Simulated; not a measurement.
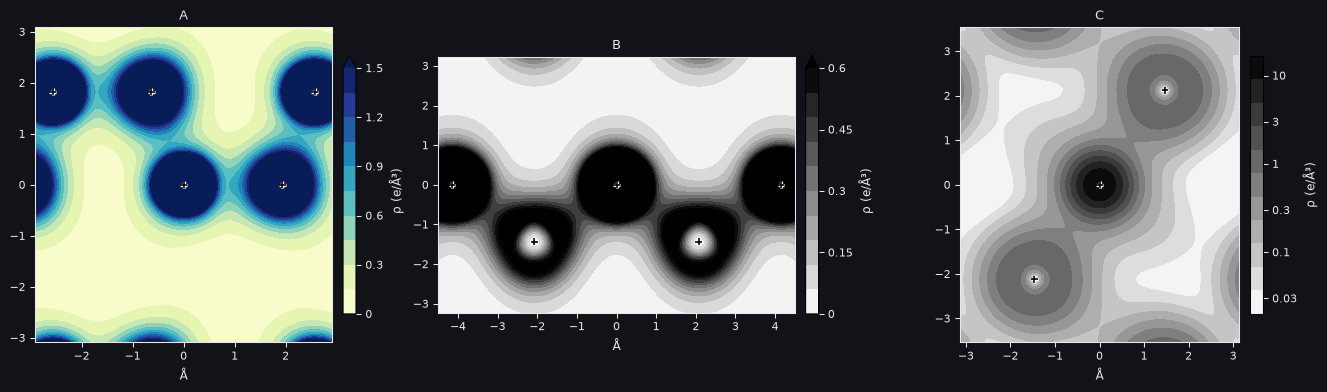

The valence pseudo-density of 3 systems, each on a plane through atoms (crosses mark nuclei in the plane).

The calculation used DFT, PBE, plane-wave PAW, default files, scalar-relativistic, frozen cores.

System 1: InP, the (010) plane of the conventional cell. Space group I-4m2; computed pressure about 5 GPa in this cell.

System 2: SnS$_{2}$, the (110) plane of the conventional cell. Space group P-3m1; computed pressure about 4 GPa in this cell.

System 3: GaN, the (110) plane of the conventional cell. Space group P6₃mc; computed pressure about 12 GPa in this cell.

Q: Which map belongs to which system?

A: Panel A is system 3, GaN: the plane holds Ga and N. Ga–N (1.93 Å): ρ is about 0.77 e/Å³ halfway. Panel B is system 1, InP: the plane holds In and P. In–P (2.52 Å): ρ is about 0.46 e/Å³ halfway. Panel C is system 2, SnS$_{2}$: the plane holds Sn and S. Sn–S (2.58 Å): the density is about 0.44 e/Å³ at the midpoint.

Time and hardware: 3 timed runs behind this (inputs of 2 to 4 atoms) needed 37 s to 1.8 min of wall time each, on one thread of Intel Xeon at 2.5 GHz (Skylake/Cascade Lake). The hosts were shared, so the times are rough. The program was a development build.
